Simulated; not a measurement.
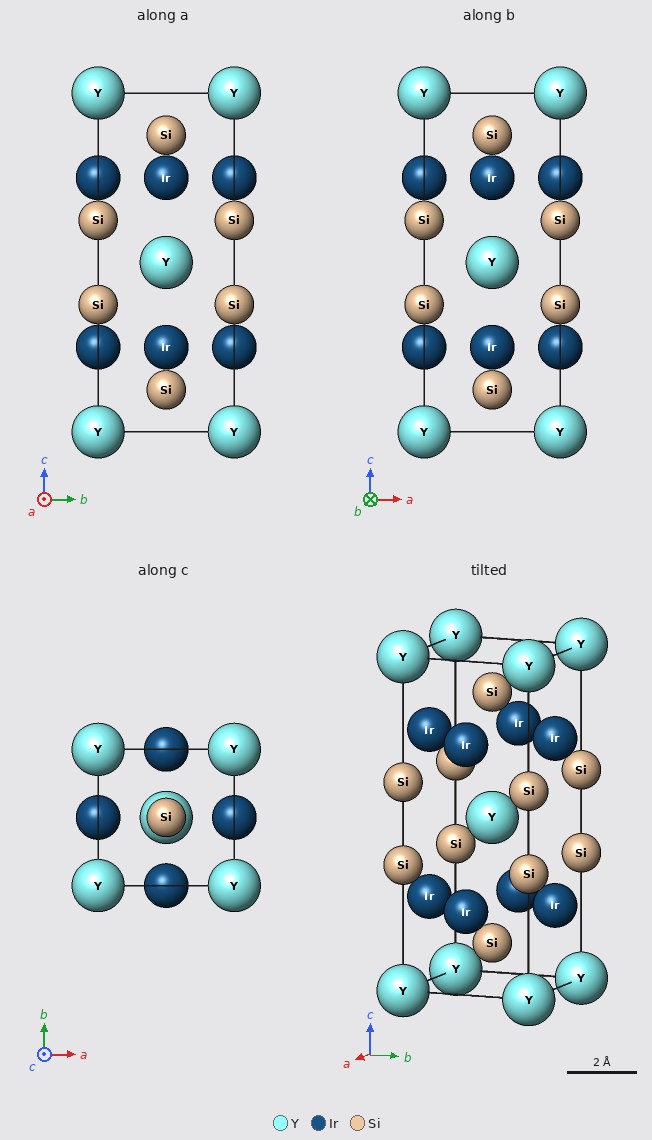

We look at a spheres-only model of the crystal along the a axis, along the b axis, along the c axis and slightly off an axis. Atoms at the boundary of the conventional unit cell (the box) are drawn once for each face, edge or corner they touch.

Lattice parameters: a = 4.000 Å, b = 4.000 Å, c = 9.950 Å, α = 90.00°, β = 90.00°, γ = 90.00°.

Set out the cell and atoms as a table of Wyckoff sites.

Space group I4/mmm (No. 139).
```json
{"atom": "Y", "site": "2a", "x": "0.0000", "y": "0.0000", "z": "0.0000"}
{"atom": "Ir", "site": "4d", "x": "0.0000", "y": "0.5000", "z": "0.2500"}
{"atom": "Si", "site": "4e", "x": "0.0000", "y": "0.0000", "z": "0.3758"}
```

The geometry is that of a generated cell, made by putting these elements into a known structure type (the compound may or may not exist in this form), without relaxation. It was the input of a calculation with the program.

At this level of theory the cell isn't at rest (compressed, at 6 GPa and force components up to 0.6 eV/Å), so its distances can differ from those at equilibrium, the more so the softer the solid.

Time and hardware: the run behind this (5 atoms in its input) took 69 s (wall time) on 2 threads (processor not recorded). The program was a development build.
